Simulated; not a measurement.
MoWSe$_{4}$

Input file:

```
crystal:
  lattice:
    - [-3.24781038, 3.24781038, 5.14881172]
    - [3.24781038, -3.24781038, 5.14881172]
    - [3.24781038, 3.24781038, -5.14881172]
  atoms:
    - { symbol: Mo, position: [0.0, 0.0, 0.0] }
    - { symbol: W, position: [0.75, 0.25, 0.5] }
    - { symbol: Se, position: [0.10132626, 0.56363308, 0.92688722] }
    - { symbol: Se, position: [0.63674586, 0.17443904, 0.07311278] }
    - { symbol: Se, position: [0.82556096, 0.89867374, 0.46230682] }
    - { symbol: Se, position: [0.43636692, 0.36325414, 0.53769318] }
kpoints:
  mp_grid: { grid: [4, 4, 4] }
hamiltonian:
  xc: pbesol
scf:
  occupations: { method: fermi_dirac, width: 0.03 }
relax:
  f_tol: 0.01
  cell: {}
  max_steps: 120
output:
  write_density: true
  write_potential: true
  elf: true
  volumetric_format: npy
```

Launched as:

```sh
dft run input.yaml --threads 2 --pin off --max-ram 29491MiB --backend cpu --events-out ev --progress --plain --runs-dir out
```

Below, planes, directions and counts refer to the conventional cell (a = 5.41 Å, b = 5.41 Å, c = 9.84 Å, α = 90.00°, β = 90.00°, γ = 90.00°).

The fields are those of the relaxed geometry.

Space group I-4; a structure from a database of computed crystals, not necessarily the ambient phase; started from the InPS4-82 prototype, which need not be the ambient phase; computed without spin polarisation.

These are results of DFT, PBEsol, plane waves, PAW, not measurements.

The density is the valence pseudo-density of a PAW calculation; it isn't the true density close to the nuclei.

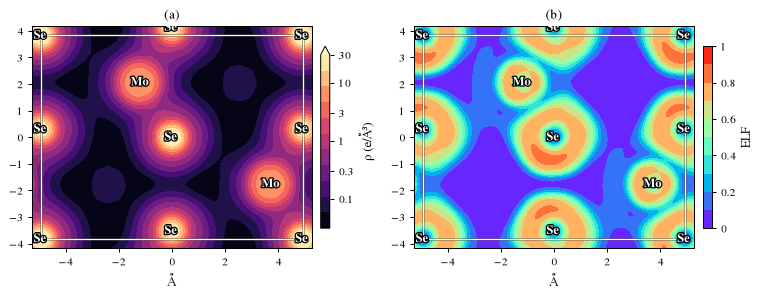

Figure 1. (a) valence charge density (pseudo); (b) ELF on the (11̄0) plane of the conventional cell.

What does the map show?

Answer.
- The plane passes through Mo and Se nuclei.
- Mo–Se (2.40 Å): the density is about 0.66 e/Å³ at the midpoint; the ELF is about 0.45 at the midpoint.
- Between the atoms the lowest density in this plane is 0.03 e/Å³.
- The features right at Mo lie inside the PAW spheres, where the map follows smoothed inner orbitals and isn't to be read closely.

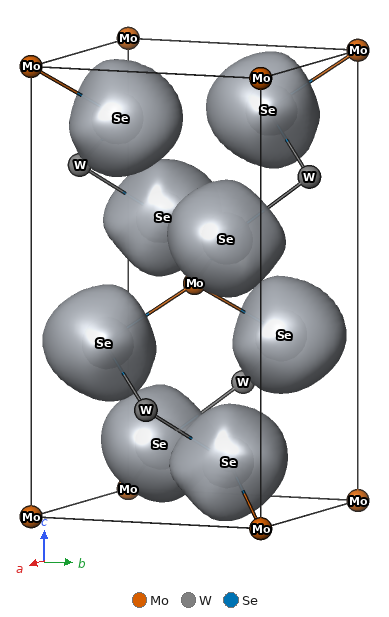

Figure 2. Isosurface of the electron localisation function at 0.65 (grey), seen slightly off an axis. Core shells and regions of very low density are left out. Sticks mark near contacts.

Describe the localisation domains.

Answer. At this value the surface marks out eight regions wrapped around Se (the valence shell of each), counted in one cell of 12 atoms. Regions shared between cells count once.


W–Se (2.38 Å): the ELF is about 0.50 at the midpoint.

Cost: the PBEsol relaxation behind this (6 atoms in its input) needed 53 s (wall time) on 2 threads of AMD EPYC 7R13 (Zen 3), with a peak memory of 0.72 GiB. The host was shared, so the time is rough. The program was a development build.
